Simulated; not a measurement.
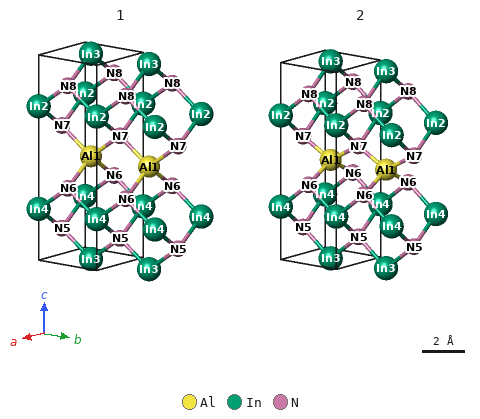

Two geometries of solid AlIn₃N₄ (a generated structure, set up in P-4m2) (coarse preliminary run), drawn at one scale. One is the start of a relaxation, the other its converged end. Style: ball-and-stick. Shown: the cell of the calculation, repeated 1 × 2 × 1 with one cell outlined, from a free direction.

Method: DFT PBE, scalar-relativistic, plane waves, PAW. Set-up: plane-wave cutoff 420 eV; k-point mesh 6 × 6 × 2; occupations gaussian; smearing width 0.1 eV; no spin polarisation; cell and atoms relaxed; force threshold 0.04 eV/Å; at most 70 steps.

> Which geometry has the lower energy?

Structure 2 is the relaxed one. The energy falls by 1.495 eV per cell of the calculation in 4 accepted moves (5 points after the start). Largest force component: 2.1 eV/Å at the start, 0.0042 eV/Å at the end. The pressure goes from −11.59 to −0.26 GPa. The SCF was repeated once at an unchanged geometry on a basis and grid sized afresh for the cell, which shifted the energy by 21.9 meV per cell of the calculation at most. The largest moves relative to the cell, 0.29 Å, are those of N6 and N7. N7 goes along −c. By element the largest moves are N 0.29 Å, In 0.18 Å. Al stays in place. Cell: a = b 3.612 → 3.446 Å (−4.6 %), c 10.216 → 9.809 Å (−4.0 %). Volume −12.6 %. Near-neighbour distances that change, for instance: Al1–N6 2.212 → 1.961 Å, In2–N8 2.212 → 2.169 Å, In2–N7 2.212 → 2.179 Å. Bond angles that change, for instance: N6–Al1–N6 109.5° → 122.9°, Al1–N7–Al1 109.5° → 122.9°, N6–Al1–N7 109.5° → 103.2°. The space group stays P-4m2 (No. 115).

Run time: the PBE cell relaxation behind this (8 atoms in its input) needed 22 s of wall time on one thread of AMD EPYC 9R45 (Zen 5), with a peak memory of 0.43 GiB. The command was `dft run input.yaml --threads 1 --pin off --max-ram 2560MiB --backend cpu --events-out ev --progress --plain --runs-dir out`. The host was shared, so the time is rough. The program was a development build.
